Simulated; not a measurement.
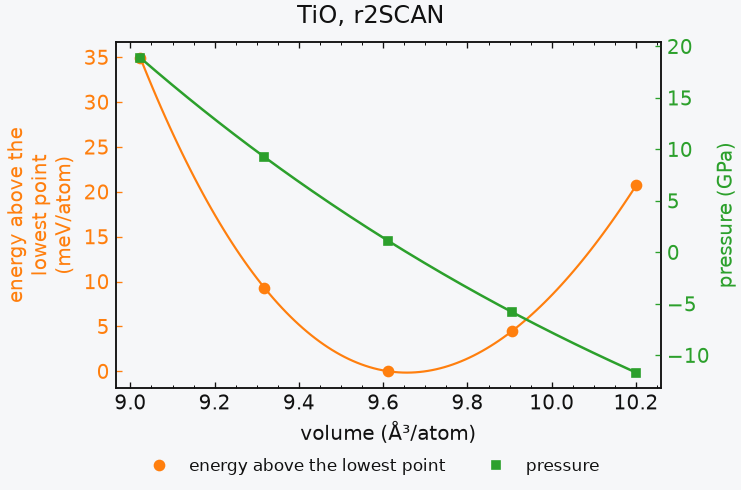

The plot gives the computed energy above the lowest point and pressure against volume for TiO, space group Fm-3m (No. 225) (one of a set of cubic test structures, which need not be the stable phase).

Method: equation of state of a cubic crystal from periodic Kohn-Sham density functional theory without spin, third-order Birch-Murnaghan fit to the free energies; pressure corrected for the finite basis (development build). Level: r2SCAN.

```json
{"setting": "structure type", "value": "rock salt"}
{"setting": "atoms in cell", "value": "2"}
{"setting": "space group number", "value": "225"}
{"setting": "lattice centring", "value": "face-centred primitive"}
{"setting": "k mesh", "value": "14×14×14"}
{"setting": "occupation method", "value": "Fermi–Dirac"}
{"setting": "occupation width", "value": "0.1 eV"}
{"setting": "wave cutoff", "value": "500 eV"}
{"setting": "datasets", "value": "soft-1 PAW"}
{"setting": "density tolerance", "value": "1e-07 eV"}
{"setting": "bands", "value": "13"}
{"setting": "density cutoff ratio", "value": "4"}
{"setting": "search for lower states", "value": "default"}
```

Give the fitted equation-of-state parameters.

Answer. A third-order Birch–Murnaghan fit gives V0 = 9.66 Å³/atom, B0 = 240 GPa and B′ = 4.4.

What does the pressure do across the range?

Answer. It falls from 18.9 GPa at volume 9.02 Å³/atom to −11.7 GPa at 10.20 Å³/atom, and changes sign near 9.66 Å³/atom.
